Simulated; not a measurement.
**Mg/GaN/Zr: conductance against the thickness of the layer**

Wanted: T(E), the conductance and its decay constant for Mg/GaN/Zr. The lower electrode is Mg hcp(0001), the upper one Zr hcp(0001); the barrier is GaN wurtzite(0001) (whole bilayers). In the first transport cell, after relaxation, the nearest pair of electrode and barrier is Mg–N at 2.42 Å, at a slant, at the lower face and Zr–Ga at 3.00 Å, at a slant, at the upper one. All share a net of side 3.205 Å, which strains the lower electrode by +0.5 %, the upper one by -0.8 % and the barrier by -0.5 %, against typed lattice constants near PBE's. The first steps treat the bulk electrodes alone.

Calculated with an electronic-structure code; PBE DFT, plane waves, PAW files, in the first sound run; inputs show where later runs differ.

### 1. The structure

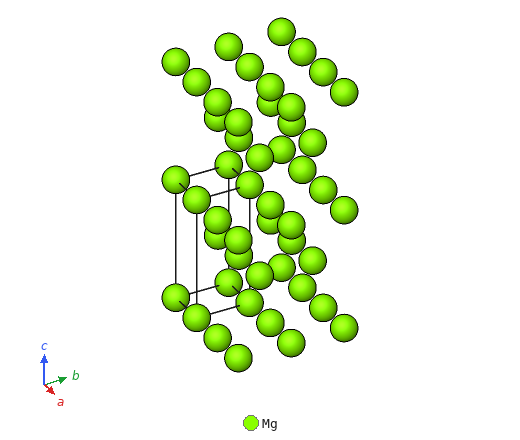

The cell as given, slightly off an axis (magnesium green). 3×2×2 cells are drawn. Some periodic images of atoms are drawn too.

### 2. Layer spacing of the electrode, electrode Mg hcp(0001)

The electrode is held to the junction's net and relaxed along the normal; its spacing is used for the ideal lead layers.

Contents of input.yaml:

```yaml
crystal:
  lattice:
    - [3.205, 0.0, 0.0]
    - [-1.6025, 2.7756114191, 0.0]
    - [0.0, 0.0, 5.1729169279]
  atoms:
    - { symbol: Mg, position: [0.0, 0.0, 0.0] }
    - { symbol: Mg, position: [0.3333333333, 0.6666666667, 0.5] }
kpoints:
  mp_grid: { grid: [12, 12, 6] }
scf:
  occupations: { method: fermi_dirac, width: 0.1 }
  max_iter: 150
hamiltonian:
  xc: pbe
relax:
  f_tol: 0.01
  max_steps: 40
  cell: { fix: [a, b, angles] }
```

Started as:

```
$ dft run input.yaml --threads 4 --pin off --max-ram 10240MiB --backend cpu --events-out ev --progress --plain --runs-dir out
```

Numbers of over 12 decimals in the logs are rounded to 6 here.

The program printed:

```text
Engine: dft, aarch64-unknown-linux-gnu
Pseudopotentials: kind: paw
Pseudopotential: Mg, paw, valence charge 10, recommended cutoff 420 eV (normal), Mg.paw
Functional definition: PBE
  parameter kappa = 0.804
  parameter beta = 0.066725
  exchange = pbe_x(kappa = kappa, mu = beta*pi^2/3)
  correlation = pbe_c(beta = beta)
Crystal: 2 atoms, lattice volume = 46.017 Å³
Basis set: ecut = 420 eV, 917 PW (Γ), exchange–correlation on 48×48×72 points (8 copies of the dense FFT grid, shifted against one another)
Bands: 14, of which v1, the nominal top of the filled ones, is band 10 counted from 1 (9 counted from 0)
Symmetry: 24 space group operations
Space group: P63/mmc (ITA 194), of the structure as read, at distance tolerance 3.6e-5 Å
k-points: 76 of 864
Non-local potential: Mg, projectors of the file, l = 0: 3, l = 1: 2, l = 2: 1
PAW form: soft (Blöchl's): semilocal exchange-correlation on the pseudo side does not see the compensation charge
PAW one-centre angular grid: Mg, 110 points (default); XC on 64 Gauss nodes
Initial density: superposition of atomic densities (neutral atoms: chi_scale 0, normalization atom), corrected by the library's trained network
Initial wavefunctions: pseudopotential atomic-orbital guess
Functional: x = pbe(κ = 0.804, μ = 0.219515), c = pbe(β = 0.066725)
SCF iter   1: F=—  HF=-3847.623055 eV  |F-HF|=—  |Δ(HF+E_count)|=         —  Δρ=8.87e-4  dr2=4.25e-4  ethr=1.77e-3  ⟨swp⟩=5.0  Hψ=5357  notcnv=0
preconditioner: auto → none  [metal: Δε(μ)=0.212 eV  Ē_g=6.892 eV  σ=0.100 eV  W_gap=0.39  n_scr=8 (ndim 8)  ℏωp=10.9 eV  f_vac=0.000  D(μ)=0.82/eV (n_scr^D=2)  sad-step TF]
SCF iter   2: F=—  HF=-3847.622666 eV  |F-HF|=—  |Δ(HF+E_count)|=   3.89e-4  Δρ=5.89e-4  dr2=1.90e-4  ethr=2.13e-6  ⟨swp⟩=2.0  Hψ=2221  notcnv=0
SCF iter   3: F=—  HF=-3847.622681 eV  |F-HF|=—  |Δ(HF+E_count)|=   1.50e-5  Δρ=2.70e-4  dr2=1.61e-5  ethr=9.52e-7  ⟨swp⟩=2.0  Hψ=1832  notcnv=0
SCF iter   4: F=—  HF=-3847.622680 eV  |F-HF|=—  |Δ(HF+E_count)|=   1.64e-6  Δρ=1.04e-4  dr2=2.10e-6  ethr=8.07e-8  ⟨swp⟩=2.0  Hψ=1672  notcnv=0
iter 5 did not close the SCF: its close was put off for the readings that it lacked (scf_convergence_deferred on its scf_iter line)
SCF iter   5: F=-3847.622678 eV  HF=-3847.622678 eV  |F-HF|=2.66e-9  |Δ(HF+E_count)|=   2.13e-6  Δρ=7.41e-6  dr2=9.08e-9  ethr=1.05e-8  ⟨swp⟩=2.0  Hψ=1757  notcnv=0
SCF iter   6: F=-3847.622678 eV  HF=-3847.622678 eV  |F-HF|=4.56e-9  |Δ(HF+E_count)|=   4.62e-9  Δρ=4.03e-6  dr2=2.94e-9  ethr=4.54e-11  ⟨swp⟩=1.9  Hψ=3329  notcnv=0
SCF 1 converged in 6 iterations: F = -3847.622678 eV  dr2 = 2.94e-9
  greatest PAW one-centre occupation: 1.000 electrons in one spin orbital (limit 2), on the Mg atom at site 1 (counted from 0), in its partial waves of l = 0
relax step   1: F+E_penalty+E_count = -3847.62267771 eV  Δ(F+E_penalty+E_count) = +0.000e0 eV  max|allowed force component| = 6.476e-17 eV/Å  Δτ_max = 0.0000 Å  P = -0.063 GPa  Ω = 46.017 Å³  fix = [a, b, alpha, beta, gamma]  reactions: a +0.003, b +0.003 GPa  (6 SCF iters, dr2 threshold 1.00e-7 eV, accepted)
Crystal: 2 atoms, lattice volume = 45.934 Å³
Initial density: handed on by an earlier stage of this run
Initial wavefunctions: those handed on with the density
iter 1 solved again at ethr=2.18e-9 eV; its pass at ethr=3.10e-3 eV (dr2=4.35e-7 eV) is discarded
SCF iter   1: F=—  HF=-3847.622735 eV  |F-HF|=—  |Δ(HF+E_count)|=         —  Δρ=2.76e-5  dr2=4.43e-7  ethr=2.18e-9  ⟨swp⟩=3.0  Hψ=8083  notcnv=0
preconditioner: auto → none  [metal: Δε(μ)=0.033 eV  Ē_g=6.904 eV  σ=0.100 eV  W_gap=0.08  n_scr=8 (ndim 8)  ℏωp=11.0 eV  f_vac=0.000  D(μ)=0.82/eV (n_scr^D=2)]
SCF iter   2: F=-3847.622744 eV  HF=-3847.622744 eV  |F-HF|=9.02e-8  |Δ(HF+E_count)|=   9.23e-6  Δρ=1.26e-5  dr2=9.18e-8  ethr=4.69e-10  ⟨swp⟩=3.2  Hψ=3757  notcnv=0
SCF 2 converged in 2 iterations: F = -3847.622744 eV  dr2 = 9.18e-8
relax step   2: F+E_penalty+E_count = -3847.62274407 eV  Δ(F+E_penalty+E_count) = -6.636e-5 eV  max|allowed force component| = 1.156e-16 eV/Å  Δτ_max = 0.0000 Å  P = +0.002 GPa  Ω = 45.934 Å³  energy of the carried Pulay correction = +1.619e-6 eV  fix = [a, b, alpha, beta, gamma]  reactions: a +0.031, b +0.031 GPa  (2 SCF iters, dr2 threshold 9.38e-8 eV, accepted)
Crystal: 2 atoms, lattice volume = 45.901 Å³
Basis set: ecut = 420 eV, 905 PW (Γ), exchange–correlation on 48×48×72 points (8 copies of the dense FFT grid, shifted against one another)
iter 1 solved again at ethr=1.40e-9 eV; its pass at ethr=3.10e-3 eV (dr2=2.81e-7 eV) is discarded
SCF iter   1: F=—  HF=-3847.622742 eV  |F-HF|=—  |Δ(HF+E_count)|=         —  Δρ=2.32e-5  dr2=3.22e-7  ethr=1.40e-9  ⟨swp⟩=2.1  Hψ=7328  notcnv=0
preconditioner: auto → none  [metal: Δε(μ)=0.038 eV  Ē_g=6.907 eV  σ=0.100 eV  W_gap=0.09  n_scr=8 (ndim 8)  ℏωp=11.0 eV  f_vac=0.000  D(μ)=0.81/eV (n_scr^D=2)]
SCF iter   2: F=—  HF=-3847.622750 eV  |F-HF|=—  |Δ(HF+E_count)|=   8.22e-6  Δρ=1.08e-5  dr2=6.80e-8  ethr=1.40e-9  ⟨swp⟩=2.1  Hψ=1256  notcnv=0
SCF iter   3: F=-3847.622750 eV  HF=-3847.622750 eV  |F-HF|=4.55e-11  |Δ(HF+E_count)|=   6.56e-8  Δρ=7.20e-7  dr2=2.26e-10  ethr=3.75e-11  ⟨swp⟩=3.1  Hψ=4127  notcnv=0
SCF 3 converged in 3 iterations: F = -3847.622750 eV  dr2 = 2.26e-10
relax step   3: F+E_penalty+E_count = -3847.62275019 eV  Δ(F+E_penalty+E_count) = -6.117e-6 eV  max|allowed force component| = 5.782e-17 eV/Å  Δτ_max = 0.0000 Å  P = +0.029 GPa  Ω = 45.901 Å³  energy of the carried Pulay correction = +2.257e-6 eV  fix = [a, b, alpha, beta, gamma]  reactions: a +0.043, b +0.043 GPa  (3 SCF iters, dr2 threshold 7.50e-9 eV, accepted)
Initial wavefunctions: pseudopotential atomic-orbital guess (no wavefunctions were taken with the density)
iter 1 solved again at ethr=2.63e-8 eV; its pass at ethr=3.10e-3 eV (dr2=5.26e-6 eV) is discarded
SCF iter   1: F=—  HF=-3847.622741 eV  |F-HF|=—  |Δ(HF+E_count)|=         —  Δρ=1.49e-6  dr2=7.81e-10  ethr=2.63e-8  ⟨swp⟩=3.6  Hψ=8532  notcnv=0
SCF iter   2: F=—  HF=-3847.622748 eV  |F-HF|=—  |Δ(HF+E_count)|=   7.10e-6  Δρ=6.39e-7  dr2=4.09e-11  ethr=3.91e-12  ⟨swp⟩=3.0  Hψ=2192  notcnv=0
SCF iter   3: F=-3847.622748 eV  HF=-3847.622748 eV  |F-HF|=1.82e-11  |Δ(HF+E_count)|=  3.73e-11  Δρ=3.13e-7  dr2=9.98e-12  ethr=1.00e-12  ⟨swp⟩=5.0  Hψ=3874  notcnv=0
SCF 4 converged in 3 iterations: F = -3847.622748 eV  dr2 = 9.98e-12
relax step   4: F+E_penalty+E_count = -3847.62274761 eV  Δ(F+E_penalty+E_count) = +2.581e-6 eV  max|allowed force component| = 5.551e-17 eV/Å  Δτ_max = 0.0000 Å  P = +0.029 GPa  Ω = 45.901 Å³  fix = [a, b, alpha, beta, gamma]  reactions: a +0.043, b +0.043 GPa  stress off target by 1.01e-3 GPa on what of the cell is left free  SCF on the basis re-selected at this cell (its energy is not comparable with the rows above)  (3 SCF iters)
basis re-selected at this cell: Δ(F+E_penalty+E_count) = +2.581e-6 eV, ΔP = +0.000 GPa vs the last step (what re-selecting the basis moved, of the pressure what is left beyond the Pulay correction that the steps carried, after the strain that the cell walked since its last selection, with what the two solves' SCF thresholds leave and, on support functions, any second-order correction that the steps lacked; it is no m [...]
SCF converged after 3 iterations
Free energy (F): -3847.622748 eV
Harris-Foulkes:  -3847.622748 eV  (|F-HF|=1.82e-11)
Internal energy: -3847.596247 eV  (E = F + TS)
E sigma→0 (E₀):  -3847.609497 eV
Entropy (-TS):   -0.026500 eV (-13.250 meV/atom)
Fermi energy:    5.623708 eV
--- Per-component energies (eV) ---
  E_band       = -714.856197
  E_kinetic    = 149.668042
  E_local      = -3240.693187  (includes V_loc(G=0)·N_el)
  E_nonlocal   = 191.379346
  E_hartree    = 1157.321223
  E_xc         = -56.825079
  E_vxc        = -73.305456  (∫ρ·V_xc dr)
  E_paw        = -585.048218  (= ΣΔE_a)
  E_vpaw       = -56.547371  (= ΣTr[D̂ρ^β])
  E_aug_tail   = -0.000007  (compensation charges beyond the density's cutoff)
  E_ewald      = -1463.398366
  E_smearing   = -0.026500  (= −TS)
  E_closure    = 0.000000  (closes the sum)
  Σ components = -3847.622748   (vs F -3847.622748, Δ=0.00e0)
--- Forces (eV/Å), atoms counted from 1 ---
  atom   1  Mg     0.00000000     0.00000000    -0.00000000
  atom   2  Mg    -0.00000000    -0.00000000     0.00000000
  max |Σ_I F_I| component: 4.63e-18 eV/Å
--- Stress (GPa, compression-positive) ---
        0.042799       0.000000      -0.000000
        0.000000       0.042799       0.000000
       -0.000000       0.000000       0.001012
  P = ⅓ Tr σ = 0.0289 GPa (0.289 kbar)
--- Relaxed structure (3 steps of the walk, 3 accepted, 1 SCFs on fresh bases) ---
  F+E_penalty+E_count = -3847.62274761 eV   max|allowed force component| = 5.551e-17 eV/Å   (the final SCF, on the basis selected at the relaxed cell)
  cell:  # Å, volume = 45.9008 Å³
    - [3.205000, 0, 0]
    - [-1.602500, 2.775611, 0]
    - [0, 0, 5.159806]
  atoms:
    - { symbol: Mg, position: [9.251858539620023e-18, -5.088522196306341e-17, 0] }
    - { symbol: Mg, position: [0.333333, 0.666667, 0.5] }
```

Wall time 3.6 s (4 threads of Arm Neoverse N1, shared host); peak memory 0.33 GiB.

Relaxation path:

| step | energy less that of the first step (eV) | largest force component (eV/Å) | pressure (GPa) | volume (Å³) |
| --- | --- | --- | --- | --- |
| 1 | 0.0000 | 0.0000 | -0.06 | 46.02 |
| 2 | -0.0001 | 0.0000 | 0.00 | 45.93 |
| 3 | -0.0001 | 0.0000 | 0.03 | 45.90 |
| 4* | -0.0001 | 0.0000 | 0.03 | 45.90 |

Relaxation steps marked * repeat the geometry before them on a plane-wave basis chosen anew for their cell, so energy and pressure can jump there.

The run keeps the 24 symmetry operations that it works with, so distortions that break them were not tested.

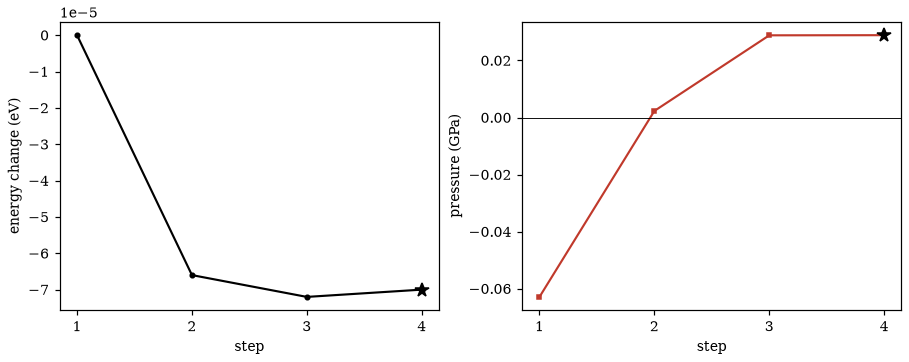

Energy and pressure along the relaxation. Stars mark steps on a basis chosen anew.

| conventional cell, symmetrised | before | after | change |
| --- | --- | --- | --- |
| a (Å) | 3.205 | 3.205 | -0.0 % |
| b (Å) | 3.205 | 3.205 | -0.0 % |
| c (Å) | 5.173 | 5.160 | -0.3 % |
| volume (Å³/atom) | 23.01 | 22.95 | -0.3 % |

The relaxed structure:

```xyz
2
Lattice="3.2050 0.0000 0.0000 -1.6025 2.7756 0.0000 0.0000 0.0000 5.1598" Properties=species:S:1:pos:R:3 pbc="T T T"
Mg    0.0000    0.0000    0.0000
Mg    0.0000    1.8504    2.5799
```

This step gave:

```
free energy  : -3847.6227 eV
Fermi energy : 5.624 eV
pressure     : 0.02887 GPa
```

The cell shrank by 0.3 % in volume.

### 3. The strained electrode, electrode Zr hcp(0001)

System of this step: Zr. The structure is hexagonal, space group P6_3/mmc (No. 194). Conventional cell: a = 3.205 Å, b = 3.205 Å, c = 5.198 Å, α = 90.00°, β = 90.00°, γ = 120.00°. Nearest to Zr lie 12 Zr at 3.19 to 3.21 Å.

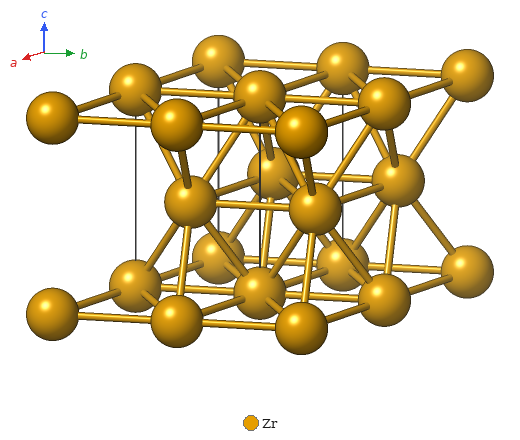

The cell of this step (zirconium orange). 2×2×1 cells are drawn. Some periodic images of atoms are drawn too.

The electrode is held to the junction's net and relaxed along the normal; its spacing is used for the ideal lead layers.

input.yaml, the sections that differ from step 2:

```yaml
crystal:
  lattice:
    - [3.205, 0.0, 0.0]
    - [-1.6025, 2.7756114191, 0.0]
    - [0.0, 0.0, 5.1980108359]
  atoms:
    - { symbol: Zr, position: [0.0, 0.0, 0.0] }
    - { symbol: Zr, position: [0.3333333333, 0.6666666667, 0.5] }
# kpoints, scf, hamiltonian, relax: as in step 2
```

The program printed:

```text
[...]
Crystal: 2 atoms, lattice volume = 46.241 Å³
Basis set: ecut = 420 eV, 917 PW (Γ), exchange–correlation on 48×48×72 points (8 copies of the dense FFT grid, shifted against one another)
Bands: 16, of which v1, the nominal top of the filled ones, is band 12 counted from 1 (11 counted from 0)
Symmetry: 24 space group operations
[...]
k-points: 76 of 864
[...]
SCF iter   1: F=—  HF=-8367.701859 eV  |F-HF|=—  |Δ(HF+E_count)|=         —  Δρ=2.65e-3  dr2=1.11e-3  ethr=1.77e-3  ⟨swp⟩=4.8  Hψ=5155  notcnv=0
[...]
SCF iter   6: F=-8367.701478 eV  HF=-8367.701478 eV  |F-HF|=9.44e-10  |Δ(HF+E_count)|=   6.02e-9  Δρ=3.42e-6  dr2=3.38e-9  ethr=2.90e-10  ⟨swp⟩=1.8  Hψ=3800  notcnv=0
SCF 1 converged in 6 iterations: F = -8367.701478 eV  dr2 = 3.38e-9
[...]
relax step   1: F+E_penalty+E_count = -8367.70147797 eV  Δ(F+E_penalty+E_count) = +0.000e0 eV  max|allowed force component| = 5.320e-17 eV/Å  Δτ_max = 0.0000 Å  P = +1.127 GPa  Ω = 46.241 Å³  fix = [a, b, alpha, beta, gamma]  reactions: a +1.481, b +1.481 GPa  (6 SCF iters, dr2 threshold 1.00e-7 eV, accepted)
Crystal: 2 atoms, lattice volume = 46.423 Å³
[...]
SCF iter   3: F=-8367.701567 eV  HF=-8367.701567 eV  |F-HF|=7.21e-9  |Δ(HF+E_count)|=   9.47e-7  Δρ=1.16e-5  dr2=5.53e-8  ethr=8.33e-10  ⟨swp⟩=3.0  Hψ=4726  notcnv=0
SCF 2 converged in 3 iterations: F = -8367.701567 eV  dr2 = 5.53e-8
relax step   2: F+E_penalty+E_count = -8367.70156655 eV  Δ(F+E_penalty+E_count) = -8.858e-5 eV  max|allowed force component| = 5.089e-17 eV/Å  Δτ_max = 0.0000 Å  P = +0.732 GPa  Ω = 46.423 Å³  energy of the carried Pulay correction = -2.151e-5 eV  fix = [a, b, alpha, beta, gamma]  reactions: a +1.208, b +1.208 GPa  (3 SCF iters, dr2 threshold 2.00e-7 eV, accepted)
Crystal: 2 atoms, lattice volume = 46.360 Å³
[...]
SCF iter   3: F=-8367.701618 eV  HF=-8367.701618 eV  |F-HF|=1.09e-9  |Δ(HF+E_count)|=   6.36e-8  Δρ=3.39e-6  dr2=4.98e-9  ethr=5.12e-10  ⟨swp⟩=3.0  Hψ=4180  notcnv=0
SCF 3 converged in 3 iterations: F = -8367.701618 eV  dr2 = 4.98e-9
relax step   3: F+E_penalty+E_count = -8367.70161815 eV  Δ(F+E_penalty+E_count) = -5.160e-5 eV  max|allowed force component| = 7.401e-17 eV/Å  Δτ_max = 0.0000 Å  P = +0.867 GPa  Ω = 46.360 Å³  energy of the carried Pulay correction = -1.407e-5 eV  fix = [a, b, alpha, beta, gamma]  reactions: a +1.302, b +1.302 GPa  (3 SCF iters, dr2 threshold 1.23e-7 eV, accepted)
[...]
SCF iter   4: F=-8367.701632 eV  HF=-8367.701632 eV  |F-HF|=1.27e-11  |Δ(HF+E_count)|=  1.22e-10  Δρ=1.51e-7  dr2=2.32e-12  ethr=1.00e-12  ⟨swp⟩=5.0  Hψ=4831  notcnv=0
SCF 4 converged in 4 iterations: F = -8367.701632 eV  dr2 = 2.32e-12
relax step   4: F+E_penalty+E_count = -8367.70163199 eV  Δ(F+E_penalty+E_count) = -1.384e-5 eV  max|allowed force component| = 7.401e-17 eV/Å  Δτ_max = 0.0000 Å  P = +0.868 GPa  Ω = 46.360 Å³  fix = [a, b, alpha, beta, gamma]  reactions: a +1.302, b +1.302 GPa  stress off target by 1.70e-3 GPa on what of the cell is left free  SCF on the basis re-selected at this cell (its energy is not comparable with the rows above)  (4 SCF iters)
basis re-selected at this cell: Δ(F+E_penalty+E_count) = -1.384e-5 eV, ΔP = +0.000 GPa vs the last step (what re-selecting the basis moved, of the pressure what is left beyond the Pulay correction that the steps carried, after the strain that the cell walked since its last selection, with what the two solves' SCF thresholds leave and, on support functions, any second-order correction that the steps lacked; it is no m [...]
SCF converged after 4 iterations
Free energy (F): -8367.701632 eV
[...]
Internal energy: -8367.628325 eV  (E = F + TS)
E sigma→0 (E₀):  -8367.664978 eV
Entropy (-TS):   -0.073307 eV (-36.654 meV/atom)
Fermi energy:    14.042542 eV
[...]
--- Stress (GPa, compression-positive) ---
        1.302239       0.000000       0.000000
        0.000000       1.302239       0.000000
        0.000000       0.000000      -0.001697
  P = ⅓ Tr σ = 0.8676 GPa (8.676 kbar)
--- Band table (eV; the first three rows and the last of 76) ---
  k-point 0: bands = [... 8 lower, 8.4203, 11.0256, 14.9181, 14.9747, 14.9747, 15.1028, 15.6243, 15.6243]
  k-point 1: bands = [... 8 lower, 8.6451, 10.9940, 14.7228, 14.7532, 14.8891, 14.8891, 15.4763, 15.4763]
  k-point 2: bands = [... 8 lower, 9.2639, 10.7479, 14.1299, 14.3635, 14.8191, 14.8191, 15.1707, 15.1707]
  k-point 75: bands = [... 8 lower, 12.6423, 12.6423, 12.8174, 12.8174, 14.0514, 14.0514, 16.0772, 16.0772]
--- Relaxed structure (3 steps of the walk, 3 accepted, 1 SCFs on fresh bases) ---
[...]
cell:  # Å, volume = 46.3597 Å³
    - [3.205000, 0, 0.0]
    - [-1.602500, 2.775611, 0.0]
    - [0.0, 0.0, 5.211391]
  atoms:
    - { symbol: Zr, position: [9.251858539620026e-18, -5.0885221963063406e-17, 0.0] }
    - { symbol: Zr, position: [0.333333, 0.666667, 0.5] }
```

The job ended after 4.4 s (4 threads; peak memory 0.38 GiB).

Step by step:

| step | energy less that of the first step (eV) | largest force component (eV/Å) | pressure (GPa) | volume (Å³) |
| --- | --- | --- | --- | --- |
| 1 | 0.0000 | 0.0000 | 1.13 | 46.24 |
| 2 | -0.0001 | 0.0000 | 0.73 | 46.42 |
| 3 | -0.0001 | 0.0000 | 0.87 | 46.36 |
| 4* | -0.0002 | 0.0000 | 0.87 | 46.36 |

Relaxation steps marked * repeat the geometry before them on a plane-wave basis chosen anew for their cell, so energy and pressure can jump there.

Forces are held to the 24 operations that the run works with; a distortion that breaks them can't arise in this run.

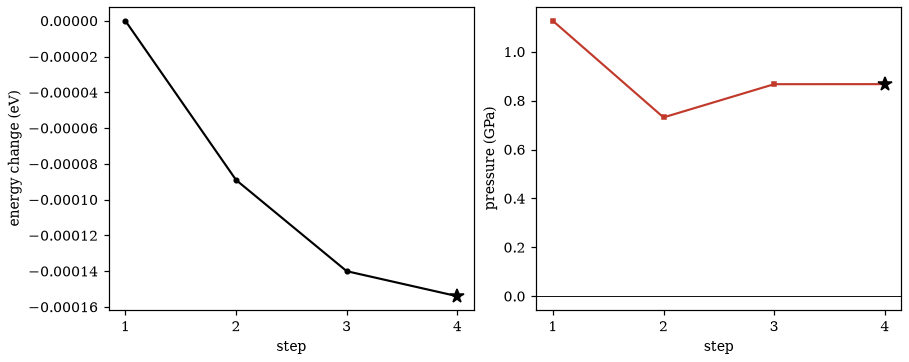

Energy and pressure along the relaxation. Stars mark steps on a basis chosen anew.

| conventional cell, symmetrised | before | after | change |
| --- | --- | --- | --- |
| a (Å) | 3.205 | 3.205 | -0.0 % |
| b (Å) | 3.205 | 3.205 | -0.0 % |
| c (Å) | 5.198 | 5.211 | +0.3 % |
| volume (Å³/atom) | 23.12 | 23.18 | +0.3 % |

The relaxed structure:

```cif
data_structure
_symmetry_space_group_name_H-M 'P 1'
_symmetry_Int_Tables_number 1
_cell_length_a 3.2050
_cell_length_b 3.2050
_cell_length_c 5.2114
_cell_angle_alpha 90.000
_cell_angle_beta 90.000
_cell_angle_gamma 120.000
_cell_volume 46.36
loop_
_atom_site_label
_atom_site_type_symbol
_atom_site_fract_x
_atom_site_fract_y
_atom_site_fract_z
_atom_site_occupancy
Zr1 Zr 0.00000 0.00000 0.00000 1
Zr2 Zr 0.33333 0.66667 0.50000 1
```

This step gave:

- free energy: -8367.7016 eV
- Fermi energy: 14.04 eV
- pressure: 0.8676 GPa

(Part 1 of 6 ends here.)

[Logs are printed without paths, hosts, clocks, repeated set-up lines and the standing remarks that a program may print on its own settings, such as how far it seeks lower states.]

[Hosts, paths, dates, database ids (printed as entryN), source tags and the programs' standing remarks are cut or masked in the printed files.]
